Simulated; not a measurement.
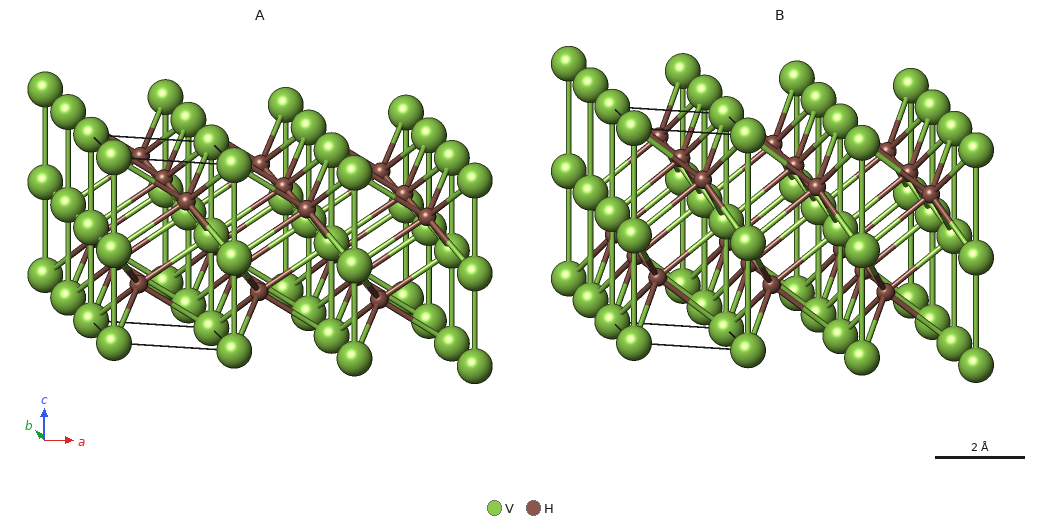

Two geometries of a crystal of VH (a generated structure, set up in P6_3/mmc), drawn at one scale. One is the start of a relaxation, the other its converged end. The picture is a ball-and-stick view of the cell of the calculation, repeated 3 × 3 × 1 with one cell outlined, seen slightly off an axis.

These are results of DFT PBE, scalar-relativistic, plane waves, PAW, not measurements. (plane-wave cutoff 420 eV; k-point mesh 15 × 15 × 9; occupations gaussian; smearing width 0.1 eV; no spin polarisation; cell and atoms relaxed; force threshold 0.01 eV/Å; at most 45 steps)

Q: Which geometry has the lower energy?

A: Structure B is the relaxed one. Case: stacking AA. No atom moves by more than 0.005 Å relative to the cell. The drawn cell changes as follows: a = b 2.882 → 2.733 Å (−5.2 %), c 4.260 → 4.929 Å (+15.7 %); the volume changes by +4.0 %. Some distances before and after: V–V 2.130 → 2.465 Å, V–V 2.882 → 2.733 Å, H–V 1.976 → 2.002 Å. Among the angles between lasting bonds that change: V–H–V 65.2° → 76.0°, V–H–V 93.7° → 86.1°, V–H–V 130.2° → 133.6°. The space group stays P6_3/mmc (No. 194). Over 7 accepted moves (9 points after the start) the energy falls by 0.696 eV per cell of the calculation. All forces vanish by symmetry, so only the cell relaxes. The pressure goes from 13.45 to −0.03 GPa. The SCF was repeated twice at an unchanged geometry on a basis and grid sized afresh for the cell, which shifted the energy by 16.6 meV per cell of the calculation at most.

Timing: the PBE cell relaxation behind this (4 atoms in its input) took 16 s of wall time on 2 threads of Intel Xeon Platinum 8488C (Sapphire Rapids), with a peak memory of 0.43 GiB. Command: `dft run input.yaml --threads 2 --pin off --max-ram 4096MiB --backend cpu --events-out ev --progress --plain --runs-dir out`. The host was shared, so the time is rough. The program was a development build.
